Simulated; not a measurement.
Given this structure:

```cif
data_structure
_symmetry_space_group_name_H-M 'P 1'
_symmetry_Int_Tables_number 1
_cell_length_a 5.9808
_cell_length_b 5.9808
_cell_length_c 5.9808
_cell_angle_alpha 90.000
_cell_angle_beta 90.000
_cell_angle_gamma 90.000
_cell_volume 213.93
loop_
_atom_site_label
_atom_site_type_symbol
_atom_site_fract_x
_atom_site_fract_y
_atom_site_fract_z
_atom_site_occupancy
Lu1 Lu 0.50000 0.00000 0.00000 1
Te1 Te 0.00000 0.00000 0.00000 1
Lu2 Lu 0.50000 0.50000 0.50000 1
Te2 Te 0.00000 0.50000 0.50000 1
Lu3 Lu 0.00000 0.00000 0.50000 1
Te3 Te 0.50000 0.00000 0.50000 1
Lu4 Lu 0.00000 0.50000 0.00000 1
Te4 Te 0.50000 0.50000 0.00000 1
```

> Summarise the structure in words.

The compound is LuTe. The atoms follow space group Fm-3m (No. 225); the Bravais lattice is face-centred cubic. In terms of structure types, this is rock salt (NaCl type). There are 8 atoms in the cell: 4 Lu, 4 Te. About every Lu there are six Te in an octahedral arrangement at 2.99 Å. The neighbours of Te are six Lu in an octahedral arrangement at 2.99 Å. The bonds build a three-dimensional framework.

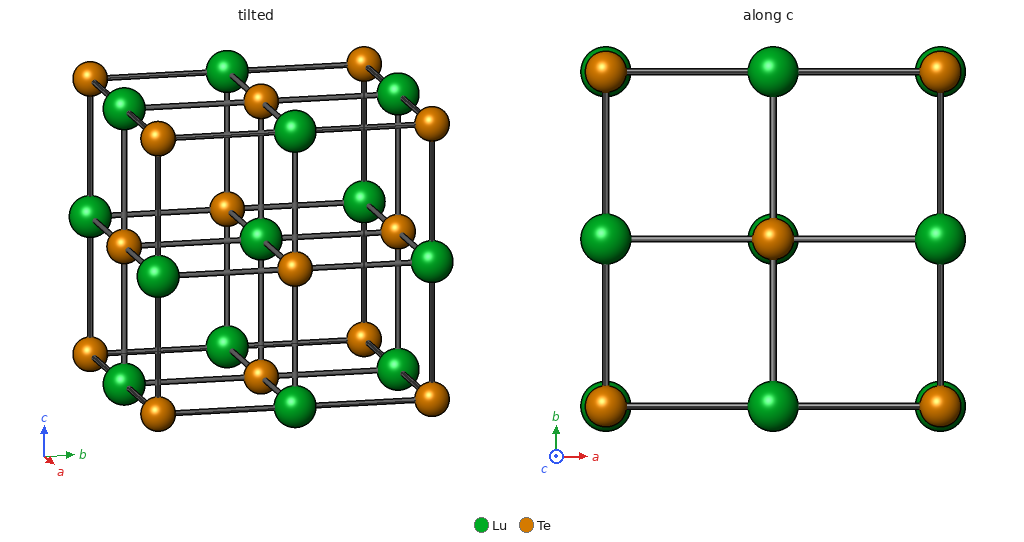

A ball-and-stick rendering, viewed slightly off an axis and along the c axis. Lines trace the edges of the conventional unit cell. Colours: lutetium green, tellurium orange.

The cell started as a structure type known for this compound. Earlier steps of the study may have refined or changed the cell and positions. The program was used for an electronic-structure calculation on it.

Timing: the PBE single point behind this (2 atoms in its input) took 0.55 s of wall time on 4 threads of Arm Neoverse V2, with a peak memory of 0.34 GiB. The command was `dft run input.yaml --threads 4 --pin off --max-ram 8192MiB --backend cpu --events-out ev --progress --plain --runs-dir out`. The host was shared with other jobs. The program was a development build.
